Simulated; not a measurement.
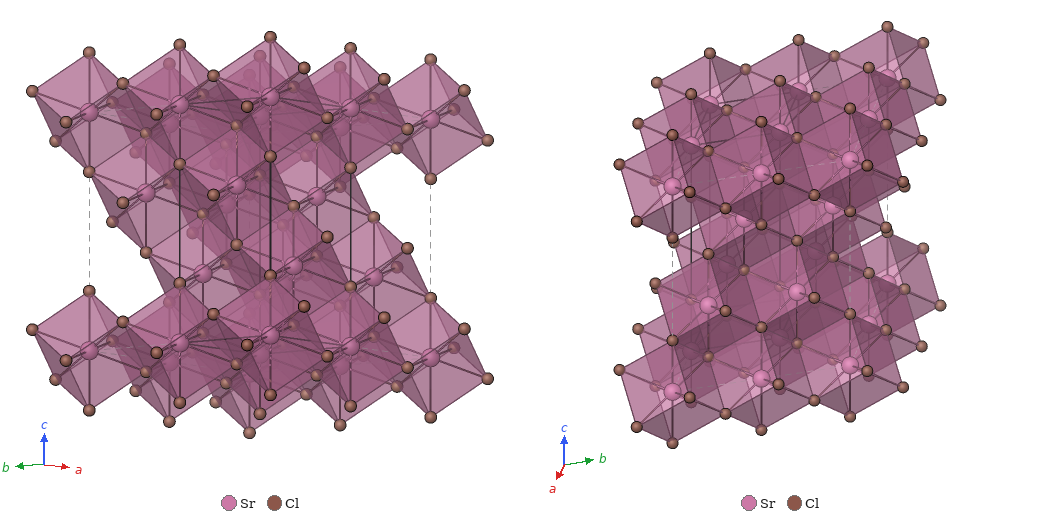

Polyhedra are drawn about Sr (bonds: Cl–Sr below 3.4 Å); other atoms are plain spheres. Two views of the same piece.

SrCl₂. Coordinates: the input geometry of an electronic-structure calculation (not necessarily at equilibrium); the starting structure was generated, so it need not be a known form of this composition.

**What figure surrounds each Sr atom, and what does it share with the other drawn polyhedra?**

Sr: SrCl8 cube, sharing edges with twelve neighbours.

**How do these polyhedra hang together as a whole?**

They form a three-dimensional framework of edge-sharing cubes.

The PBEsol single point behind this (3 atoms in its input) took 12 s on 4 threads (processor not recorded). The program was a development build.
